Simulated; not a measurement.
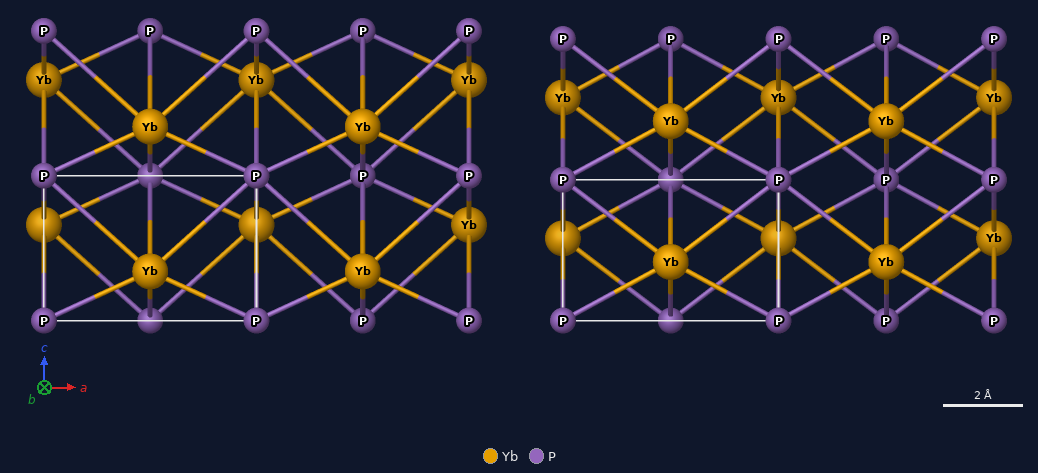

Two geometries of solid YbP (built on the PbO type) (coarse preliminary run), drawn at one scale. One is the start of a relaxation, the other its converged end. The picture is a ball-and-stick view of the cell of the calculation, repeated 2 × 1 × 2 with one cell outlined, seen along the b axis.

Level of theory: DFT PBE+U, scalar-relativistic, plane waves, PAW. (plane-wave cutoff 420 eV; k-point mesh 4 × 4 × 4; occupations gaussian; smearing width 0.05 eV; U Yb 6.0 eV; collinear spin; cell relaxed at fixed volume; force threshold 0.04 eV/Å; at most 40 steps)

**Which geometry has the lower energy?**

The right one is the relaxed one. Case: volume 27.331 Å^3/atom. The largest moves relative to the cell, 0.28 Å, are those of Yb atoms. P stays in place. The drawn cell changes at constant volume: a = b 5.434 → 5.511 Å (+1.4 %), c 3.703 → 3.599 Å (−2.8 %). Among the contacts that change: P–Yb 3.657 → 3.466 Å, P–Yb 2.993 → 3.136 Å, Yb–Yb 3.703 → 3.599 Å. Among the angles between lasting bonds that change: P–Yb–P 130.4° → 123.0°, Yb–P–Yb 130.4° → 123.0°, Yb–P–Yb 100.1° → 103.2°. The space group stays P4/nmm (No. 129). The energy falls by 7.7 meV per atom in 3 accepted moves (4 points after the start). The largest force component goes from 0.072 to 0.009 eV/Å. Pressure: −6.89 GPa at the start and −8.41 GPa at the end. At 1 point the geometry stayed and the basis and grid were re-selected for the new cell (energy shift of less than 0.05 meV per atom at most each time). The program noted that the starting moments weren't kept. Cost: 37 s on 2 threads of Arm Neoverse V2, on a shared host, peak memory 0.51 GiB.

Limits of the set-up: the k-point mesh may be coarse for a cell with partly filled bands.
